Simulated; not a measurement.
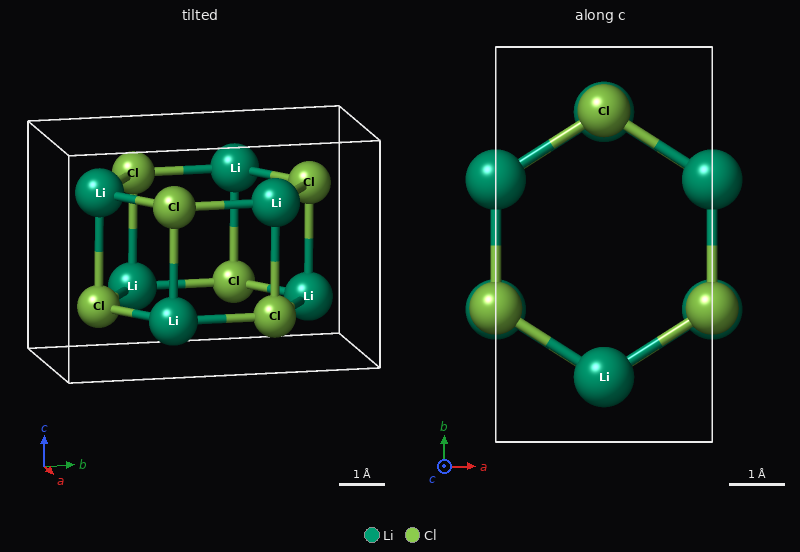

Crystal structure, ball-and-stick style, seen slightly off an axis and along the c axis. The conventional unit cell is outlined; an atom on or near a face, edge or corner is repeated at each equivalent position.

LiCl, space group Cmcm (No. 63), a = 3.950 Å, b = 7.209 Å, c = 5.233 Å, α = 90.00°, β = 90.00°, γ = 90.00°. The cell started as a structure type filled with these elements by a generator (whether the compound takes this form wasn't checked). The cell was then strained or its atoms displaced on purpose. The program was used for an electronic-structure calculation on it.

This one geometry was computed with an electronic-structure code (DFT, plane waves, PAW) at three levels of theory: HSE06, PBE and r2SCAN. It was relaxed with r2SCAN and then strained.

**How does the band gap change with the level of theory?**

PBE: a gap of 5.79 eV, direct; r2SCAN: a gap of 6.45 eV, direct; HSE06: a gap of 7.09 eV, direct.

**Collect the results in a table.**

| level | cutoff (eV) | k-mesh of the run's cell | gap (eV) | pressure (GPa) |
| --- | --- | --- | --- | --- |
| HSE06 | 420 | 6×6×4 | 7.09 | 1.8 |
| PBE | 420 | 12×12×6 | 5.79 | 2.3 |
| r2SCAN | 500 | 12×12×6 | 6.45 | 1.7 |

Gaps are taken on the k-mesh, the band path or extra points of each run.

Wall times with 4 atoms in the input: PBE single point, 2.5 s; r2SCAN single point, 5.1 s; HSE06 single point, 32 s. They ran on 4 threads (processor not recorded). Launch command: `dft run input.yaml --threads 4 --pin off --max-ram 3686MiB --backend cpu --events-out ev --progress --plain --runs-dir out`. This isn't a like-for-like benchmark. The program was a development build.
